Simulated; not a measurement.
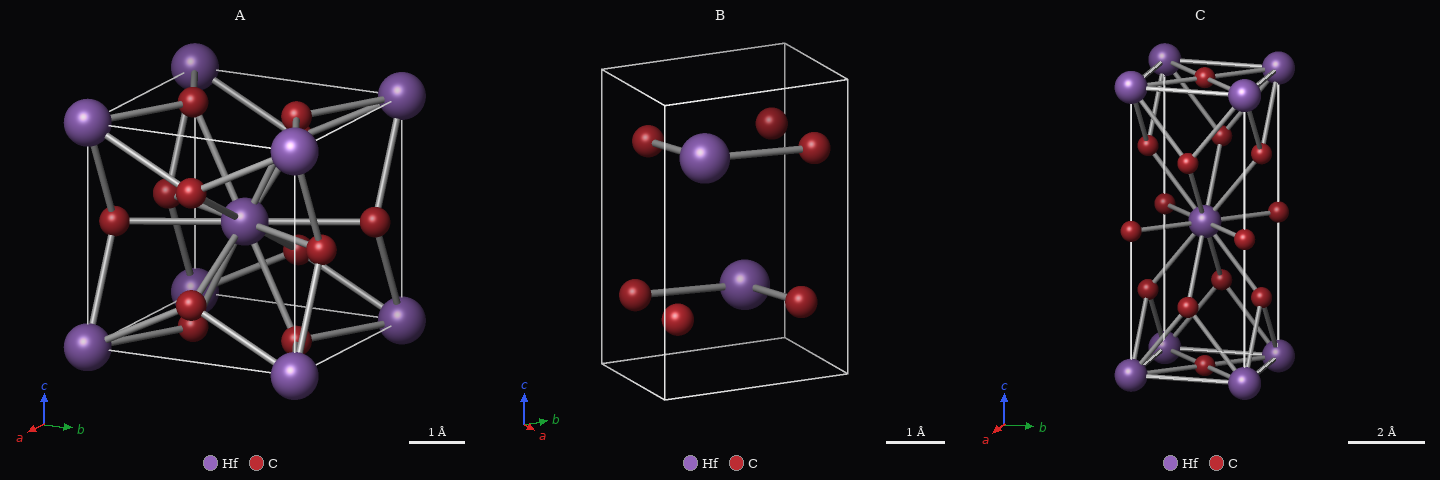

Three structures of HfC$_{3}$, each relaxed to rest (conventional cells in solid outline, small ones repeated, each panel with its own scale). Method: DFT PBE, scalar-relativistic, plane waves, PAW, without spin polarisation.

Question: Name the structure in each panel.

Answer: A: Cr₃Si (A15) type, Pm-3n; B: 8 atoms a cell on a primitive hexagonal lattice, P6_3/mmc; C: 8 atoms a cell on a body-centred tetragonal lattice, I4/mmm.

Question: Rank them by energy, lowest first.

Answer: B, then C (+986 meV/atom) and A (+1142 meV/atom), energies at zero smearing.

Question: Collect the results in a table.

Answer:
| panel | structure | E − E(lowest) (meV/atom) | volume (Å³/atom) | gap (eV) |
| --- | --- | --- | --- | --- |
| B | P6_3/mmc | 0 | 11.1 | metal |
| C | I4/mmm | 986 | 9.8 | metal |
| A | Pm-3n | 1142 | 9.8 | metal |

Some of these may be structure types tried for this composition rather than known phases, and the most stable form need not be among them. Gaps are taken on the k-mesh, the band path or extra points of each run.

Run times: 3 timed runs behind this (PBE cell relaxation; inputs of 4 to 8 atoms) needed 46 s to 3.3 min of wall time each, on one thread of AMD EPYC 7R43 (Zen 3) or AMD EPYC 9R45 (Zen 5). The hosts were shared, so the times are rough. The program was a development build.
